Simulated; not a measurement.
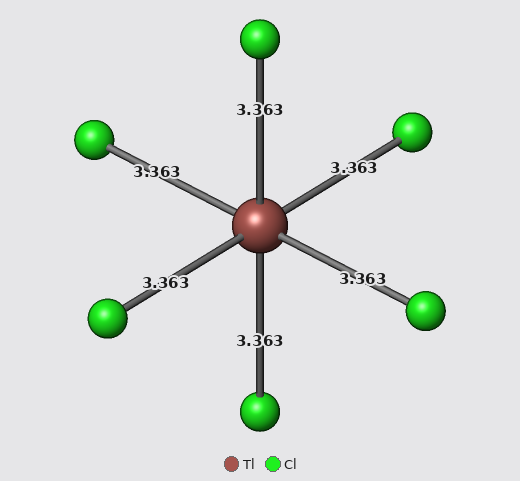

The surroundings of site Tl1 (at 0.000, 0.000, 0.000) in TlCl in space group Fm-3m, with bond lengths in Å.

Origin of the cell: coordinates from a relaxation with DFT PBE+D3(BJ), scalar-relativistic, plane waves, PAW; the starting structure was generated, so it need not be a known form of this composition.

```
Tl Cl
1.0
     6.72681    0.00000    0.00000
     0.00000    6.72681    0.00000
     0.00000    0.00000    6.72681
Tl Cl
4 4
Cartesian
  0.0000 0.0000 0.0000
  0.0000 3.3634 3.3634
  3.3634 0.0000 3.3634
  3.3634 3.3634 0.0000
  3.3634 0.0000 0.0000
  3.3634 3.3634 3.3634
  0.0000 0.0000 3.3634
  0.0000 3.3634 0.0000
```

Bond valence s = exp((R0 − d)/b), R0 fitted to published crystal structures with b = 0.37 Å; R0 in Å: Tl+–Cl 2.539.

**Calculate the bond-valence sum of Tl1 from the bonds drawn.**

6 × 0.108 = 0.65 v.u., against a formal valence of 1: underbonded (bonds long for this ion) by 0.35.

**And over the whole structure?**

```
site              x, y, z  formal valence  bond-valence sum  difference
 Tl1  0.000, 0.000, 0.000              +1              0.65       -0.35
 Cl1  0.500, 0.000, 0.000              −1              0.65       -0.35
```

These sums include all anions within 5 Å. The global instability index (root mean square of the differences over all atoms) is 0.35 v.u.: above 0.2, which by the usual rule of thumb marks a strained structure, or a parameter that doesn't suit the bond. Cells relaxed with PBE tend to have slightly long bonds, which would lower such sums; a cell held at other lengths needn't follow.

Run time: the PBE+D3(BJ) cell relaxation behind this (2 atoms in its input) took 33 s (wall time) on one thread of Arm Neoverse V1, with a peak memory of 0.39 GiB. Launch command: `dft run input.yaml --threads 1 --pin off --max-ram 2048MiB --backend cpu --events-out ev --progress --plain --runs-dir out`. The host was shared with other jobs. The program was a development build.
